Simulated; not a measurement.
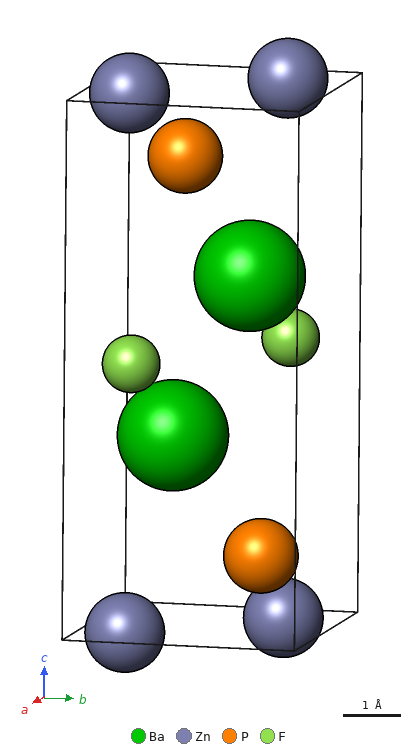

A spheres-only rendering, viewed slightly off an axis. The parallelepiped is the simulation cell.

```yaml
crystal:
  lattice:
    - [4.23078, 0.04888, -0.06900]
    - [0.04888, 4.28097, 0.00536]
    - [-0.15700, 0.01219, 9.61392]
  atoms:
    - { symbol: Ba, position: [0.25909, 0.26909, 0.33175] }
    - { symbol: Ba, position: [0.78505, 0.73617, 0.67480] }
    - { symbol: Zn, position: [0.29894, 0.76139, 0.00658] }
    - { symbol: Zn, position: [0.77673, 0.20923, 0.00240] }
    - { symbol: P, position: [0.73466, 0.78060, 0.15299] }
    - { symbol: P, position: [0.25674, 0.31118, 0.85047] }
    - { symbol: F, position: [0.24979, 0.76958, 0.52232] }
    - { symbol: F, position: [0.75762, 0.22156, 0.49923] }
```

Method used: unnamed code, DFT, PAW plane waves, r2SCAN. It ran with E_cut = 500 eV, Brillouin-zone sampling on a 4×4×2 mesh, Fermi-Dirac smearing of 0.061 eV, no spin polarisation.

> Give the Bader charge of each element.

Ba +1.58 e; Zn +0.57 e; P -1.29 e; F -0.86 e.

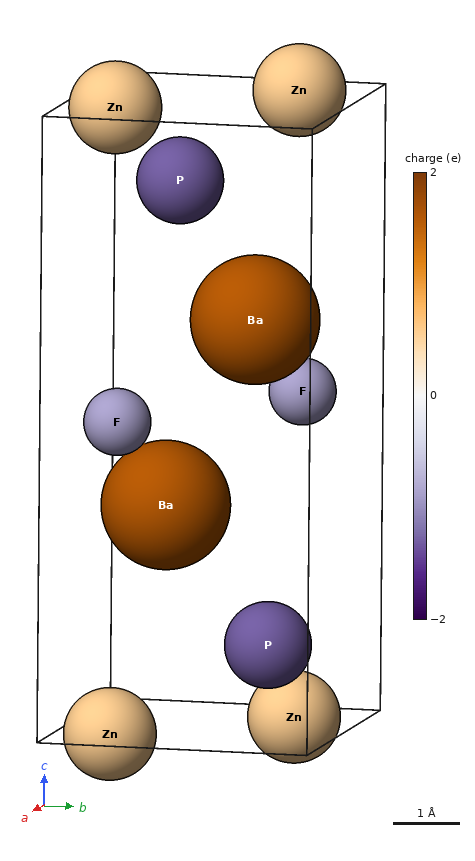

The atoms coloured by those charges.

Provenance: a generated cell, made by putting these elements into a known structure type (the compound may or may not exist in this form), with the atoms shaken; not relaxed. It went into a calculation with the program.

At this level of theory the cell isn't at rest (force components up to 1.1 eV/Å), so its distances can differ from those at equilibrium, the more so the softer the solid.

The run behind this (8 atoms in its input) took 73 s of wall time on one thread (processor not recorded). The program was a development build.
